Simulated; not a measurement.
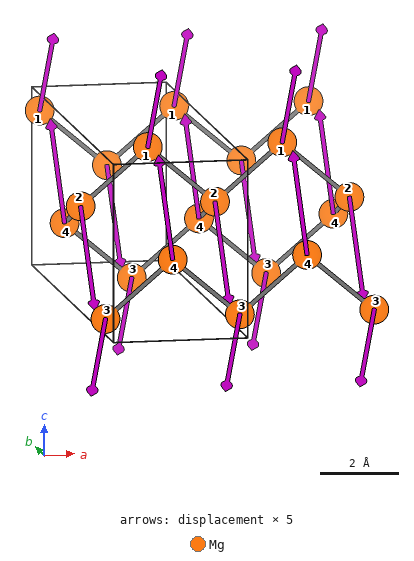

This is a relaxation of crystalline Mg (built on the black phosphorus_64 type) (coarse preliminary run). The starting structure is drawn; purple arrows show the displacements (the part carried along by the change of the cell is left out), 5 times their true length.

Style: ball-and-stick. Shown: the conventional cell (2 times the calculation's cell), repeated 2 × 1 × 1 with one cell outlined, slightly off an axis. Lengths and directions refer to the drawn axes.

Case: black phosphorus type (Cmce, No. 64).

All numbers below come from DFT PBE, scalar-relativistic, plane waves, PAW. (plane-wave cutoff 420 eV; k-point mesh 6 × 6 × 4; occupations gaussian; smearing width 0.1 eV; no spin polarisation; cell and atoms relaxed; force threshold 0.04 eV/Å; at most 70 steps)

### What happened in the run?

Over 7 accepted moves (8 points after the start) the energy falls by 1298 meV per atom. The largest force component goes from 3.2 to 0.00028 eV/Å. The pressure goes from 17.41 to 0.02 GPa. The SCF was repeated once at an unchanged geometry on a basis and grid sized afresh for the cell, which shifted the energy by 0.5 meV per atom at most. The largest moves relative to the cell, 0.63 Å, are those of Mg1, Mg2, Mg3 and Mg4. Mg2 goes along [0 −1 −3]. The drawn cell changes as follows: a 3.547 → 3.164 Å (−10.8 %), b 11.253 → 11.507 Å (+2.3 %), c 4.694 → 5.364 Å (+14.3 %); the volume changes by +4.2 %. Near-neighbour distances that change, for instance: Mg1–Mg3 3.945 → 3.131 Å, Mg1–Mg2 2.324 → 3.114 Å, Mg1–Mg3 (another image) 2.362 → 3.051 Å, Mg1–Mg2 (another image) 3.652 → 3.114 Å. New near contacts form: Mg1–Mg3 (3.95 → 3.13 Å), Mg2–Mg4 (3.95 → 3.13 Å). Among the angles between lasting bonds that change: Mg2–Mg1–Mg2 99.5° → 61.1°, Mg2–Mg1–Mg3 103.4° → 90.0°. The space group (tolerance 0.01 Å) goes from Cmce (No. 64) to Fmmm (No. 69).

The PBE cell relaxation behind this (4 atoms in its input) took 32 s on one thread (processor not recorded). The program was a development build.
